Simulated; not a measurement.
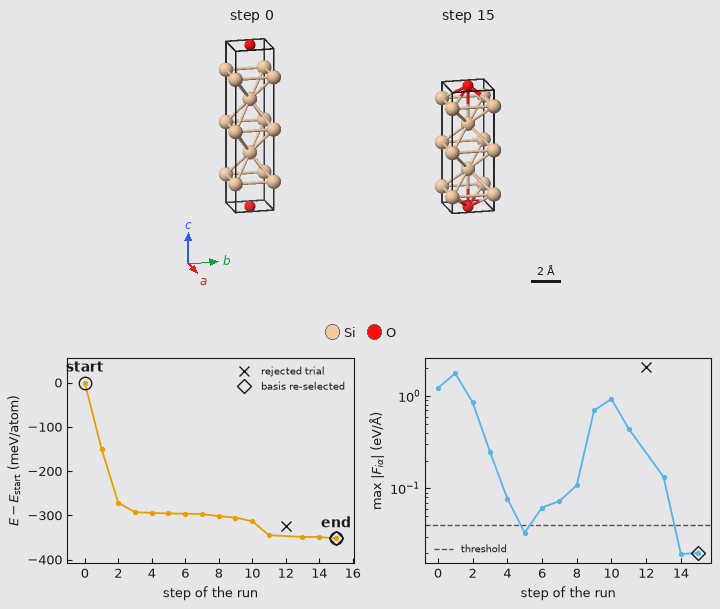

First and last geometry of a relaxation of solid Si$_{5}$O (a generated structure, set up in P4/mmm) (coarse preliminary run), with the history of the run. A ball-and-stick model of the cell of the calculation, seen slightly off an axis.

The calculation used an electronic-structure code, DFT PBE, scalar-relativistic, plane waves, PAW.

Input file:
```yaml
crystal:
  lattice:
    - [2.77207569, 0.0, 0.0]
    - [0.0, 2.77207569, 0.0]
    - [0.0, 0.0, 11.74242335]
  atoms:
    - { symbol: Si, position: [0.5, 0.5, 0.33448228] }
    - { symbol: Si, position: [0.5, 0.5, 0.66551772] }
    - { symbol: Si, position: [0.0, 0.0, 0.1759868] }
    - { symbol: Si, position: [0.0, 0.0, 0.8240132] }
    - { symbol: Si, position: [0.0, 0.0, 0.5] }
    - { symbol: O, position: [0.5, 0.5, 0.0], spin: 1.0 }
basis:
  ecutwfc: 420
kpoints:
  mp_grid: { grid: [6, 6, 2] }
hamiltonian:
  xc: pbe
scf:
  occupations: { method: gaussian, width: 0.1 }
  lower_state_search: "off"
output:
  forces: true
  stress: true
  eigenvalues: true
  populations: true
magnetization:
  spin_polarized: true
relax:
  adjacent_minimum: "off"
  f_tol: 0.04
  max_steps: 70
  cell: { stress_tol: 0.4 }
```

Run as
```bash
dft run input.yaml --threads 1 --pin off --max-ram 2560MiB --backend cpu --events-out ev --progress --plain --runs-dir out
```

Question: Read the history and describe the run.

Answer: It converged. Over 13 accepted moves (15 points after the start) the energy falls by 352 meV per atom. Largest force component: 1.2 eV/Å at the start, 0.02 eV/Å at the end. Pressure: −6.73 GPa at the start and 0.20 GPa at the end. The line search rejected the trial step at point 12 of the run, counted from 0. At 1 point the geometry stayed and the basis and grid were re-selected for the new cell (energy shift of 3.3 meV per atom at most each time). The largest moves relative to the cell, 0.36 Å, are those of Si3 and Si4. Si3 goes along −c. O stays in place. The volume changes by −11.5 %, with a = b 2.772 → 3.013 Å (+8.7 %), c 11.742 → 8.796 Å (−25.1 %). Some distances before and after: Si3–Si4 4.133 → 2.369 Å, Si1–O6 3.928 → 2.751 Å, Si3–O6 2.848 → 2.438 Å, Si1–Si1 2.772 → 3.013 Å. New near contacts form, among them: Si3–Si4 (4.13 → 2.37 Å). Bond angles that change, for instance: Si1–Si3–Si1 93.0° → 107.4°, Si1–Si3–Si1 61.7° → 69.5°. The space group stays P4/mmm (No. 123). The program noted that the starting moments weren't kept.

```
step  E − E(0), meV/atom  largest force component, eV/Å  pressure, GPa  volume, Å³/atom                      note
   0                0.00                         1.2249          -6.73           15.039                          
   1             -149.11                         1.7674          -6.32           14.166                          
   2             -271.52                         0.8577          -1.51           13.319                          
   3             -292.61                         0.2492           1.20           13.131                          
   4             -294.21                         0.0774          -0.09           13.283                          
   5             -295.59                         0.0330          -0.27           13.331                          
   6             -296.01                         0.0619          -0.19           13.330                          
   7             -297.08                         0.0726          -0.16           13.322                          
   8             -301.44                         0.1080           0.01           13.243                          
   9             -305.17                         0.7018           0.36           13.210                          
  10             -312.86                         0.9285          -0.35           13.259                          
  11             -344.75                         0.4415          -1.53           13.446                          
  12             -323.75                         2.0652           2.89           13.219                  rejected
  13             -348.42                         0.1331          -0.12           13.299                          
  14             -348.69                         0.0194          -0.10           13.312                          
  15             -351.96                         0.0198           0.20           13.312  same geometry, new basis
```

Limits of the set-up: the k-point mesh may be coarse for a cell with partly filled bands.

The PBE cell relaxation behind this (6 atoms in its input) needed 3.2 min of wall time on one thread of Intel Xeon at 2.5 GHz (Skylake/Cascade Lake), with a peak memory of 0.4 GiB. The host was shared, so the time is rough. The program was a development build.
